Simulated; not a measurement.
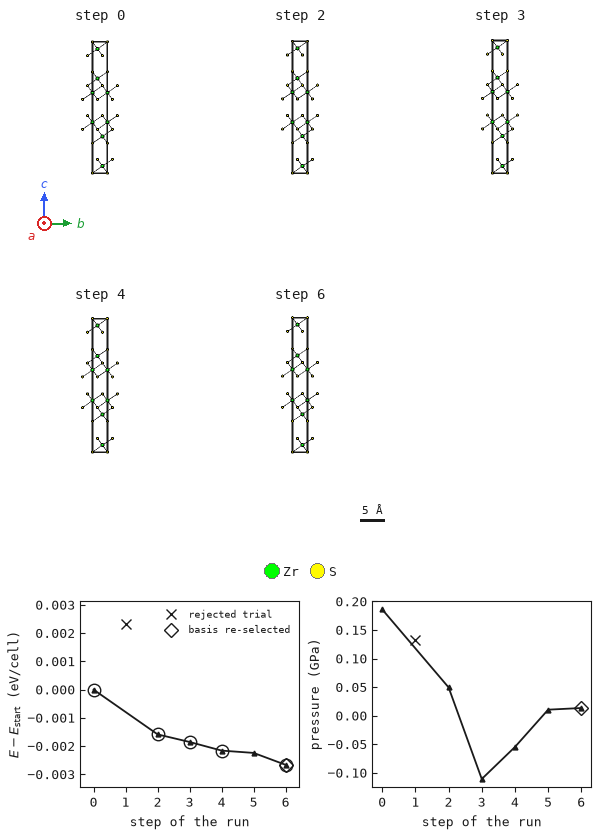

Frames of a relaxation of a crystal of Zr$_{2}$S$_{3}$ (built on the tetradymite_166 type), marked on the history of the run. The picture is a ball-and-stick view of the conventional cell (3 times the calculation's cell), seen along the a axis. Lengths and directions refer to the drawn axes.

Case: tetradymite type (R-3m, No. 166).

Computed with DFT PBE, scalar-relativistic, plane waves, PAW.

The input:
```yaml
crystal:
  lattice:
    - [1.8462610323, 1.065939304, 9.369271279]
    - [-1.8462610323, 1.065939304, 9.369271279]
    - [0.0, -2.131878608, 9.369271279]
  atoms:
    - { symbol: Zr, position: [0.3871503887, 0.3871503887, 0.3871503887] }
    - { symbol: Zr, position: [0.6128496113, 0.6128496113, 0.6128496113] }
    - { symbol: S, position: [0.0, 0.0, 0.0] }
    - { symbol: S, position: [0.2285796941, 0.2285796941, 0.2285796941] }
    - { symbol: S, position: [0.7714203059, 0.7714203059, 0.7714203059] }
basis:
  ecutwfc: 420
kpoints:
  mp_grid: { grid: [12, 12, 12] }
hamiltonian:
  xc: pbe
scf:
  occupations: { method: gaussian, width: 0.1 }
output:
  forces: true
  stress: true
  eigenvalues: true
relax:
  adjacent_minimum: "off"
  f_tol: 0.01
  max_steps: 80
  cell: { stress_tol: 0.05 }
```

Run as
```bash
dft run input.yaml --threads 1 --pin off --max-ram 2560MiB --backend cpu --events-out ev --progress --plain --runs-dir out
```

**What happens along the run?**

The largest moves relative to the cell, 0.085 Å, are those of S4 and S5. S4 goes along +c. Largest moves by element: S 0.085 Å, Zr 0.046 Å. The volume changes by +3.0 %, with a = b 3.693 → 3.702 Å (+0.3 %), c 28.108 → 28.800 Å (+2.5 %). The space group stays R-3m (No. 166). Over 4 accepted moves (6 points after the start) the energy falls by 2.7 meV per cell of the calculation. The largest force component goes from 0.045 to 0.0075 eV/Å. Pressure: 0.19 GPa at the start and 0.01 GPa at the end. The line search rejected the trial step at point 1 of the run, counted from 0. At 1 point the geometry stayed and the basis and grid were re-selected for the new cell (energy shift of 0.4 meV per cell of the calculation at most each time). Energy changes below include the shifts from bases selected anew. From step 0 to 2: S atoms move most (0.03 Å), volume +1.0 %, energy −1.6 meV per cell of the calculation. From step 2 to 3: volume +0.6 %, energy −0.3 meV per cell of the calculation. From step 3 to 4: S atoms move most (0.02 Å), volume +0.7 %, energy −0.3 meV per cell of the calculation. From step 4 to 6: S atoms move most (0.02 Å), volume +0.6 %, energy −0.5 meV per cell of the calculation.

Run time: the PBE cell relaxation behind this (5 atoms in its input) took 8.5 min (wall time) on one thread (processor not recorded). The program was a development build.
